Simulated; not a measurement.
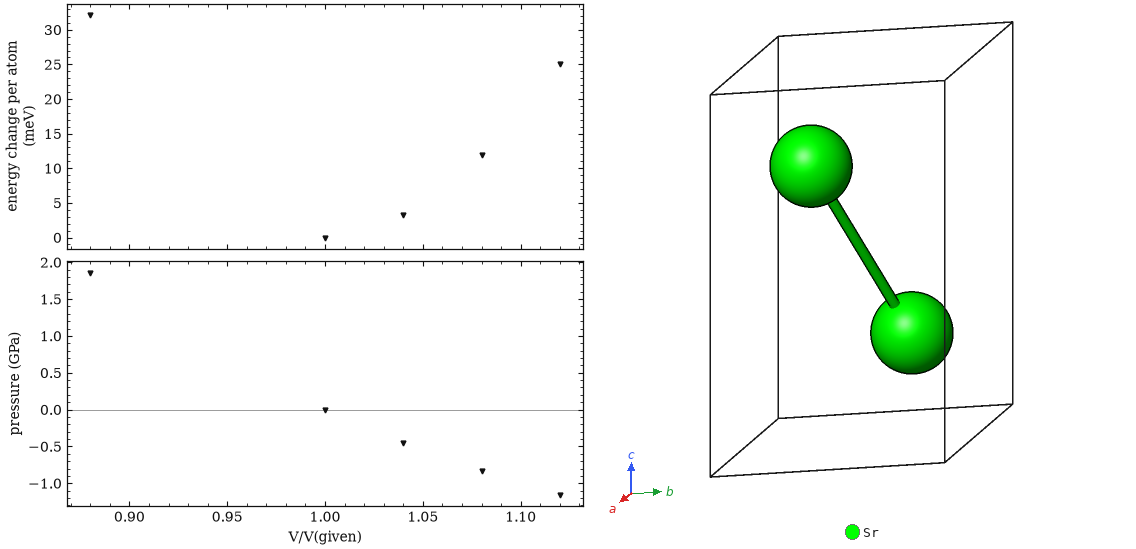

Plotted: energy change per atom and pressure against V/V(given) for Sr, space group P6_3/mmc (No. 194). The conventional cell is drawn beside the plot.

Cell as given: a = 4.196 Å, b = 4.196 Å, c = 6.876 Å, α = 90.00°, β = 90.00°, γ = 120.00°; 2 atoms.

How it was computed, with an electronic-structure code: plane-wave DFT, scalar-relativistic PAW made under PBE with cores redone for the functional, no dispersion; the given relaxed cell is scaled uniformly, energy at zero smearing counts from the unscaled cell, pressure at the given Fermi-Dirac smearing is positive in compression. Level: PBEsol, no spin polarisation.

| setting | value |
| --- | --- |
| wave cutoff | 420 eV |
| smearing width | 0.1 eV |
| k mesh | 10×10×5 |

V(given) is 52.42 Å³/atom.

The points at V/V(given) 0.92 and 0.96 are left out of the plot. What values does the calculation give there?

```json
{"V/V(given)": "0.92", "energy change per atom (meV)": "13.23", "pressure (GPa)": "1.14"}
{"V/V(given)": "0.96", "energy change per atom (meV)": "2.96", "pressure (GPa)": "0.52"}
```

Cost: 7 timed runs behind this (PBEsol equation of state; inputs of 2 atoms) took 1.1 to 2 s of wall time each (median 1.5 s), on 2 threads of Arm Neoverse V2. The hosts were shared with other jobs. The program was a development build.
